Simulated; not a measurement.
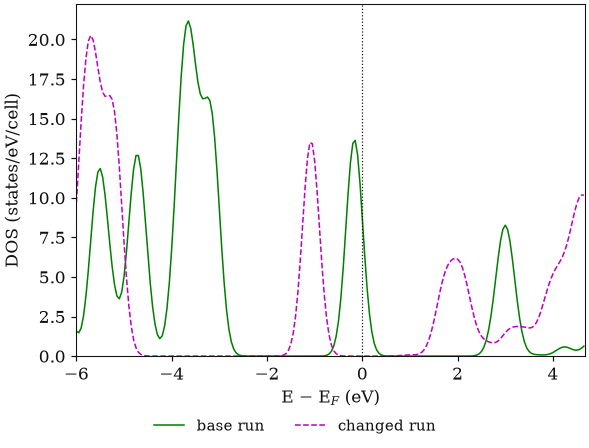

Densities of states of two runs on Rb₂IrF₆, space group P-3m1, 9 atoms in the cell, each from its own Fermi level, built from the levels of each run's k mesh with Gaussians 0.4 eV wide, which blur the band edges.

Base run: DFT with PBE, PAW plane waves, no spin polarisation, 4×4×4 k mesh, 420 eV cutoff.

The second run changes scf.occupations.method from fermi_dirac to methfessel_paxton, scf.occupations.width from the default to 0.005 eV, total_charge from the default to -1 and scf.initial_density.chi_scale from the default to 0.3.

### What do the changes do to the electronic structure?

The base run has no gap on its mesh; the changed run has a gap of 1.95 eV on its mesh.

On the base run: The structure was built from a prototype or by substitution, so it need not be a known phase. The electron count is odd and the run has no spin polarisation, so a magnetic state may lie lower. Spin-orbit coupling is left out, which matters for Ir.

Of two timed runs behind this (inputs of 9 atoms), the shorter took 6.5 s of wall time and the longer 15 s, on one thread of Arm Neoverse V1. The hosts were shared with other jobs. The program was a development build.
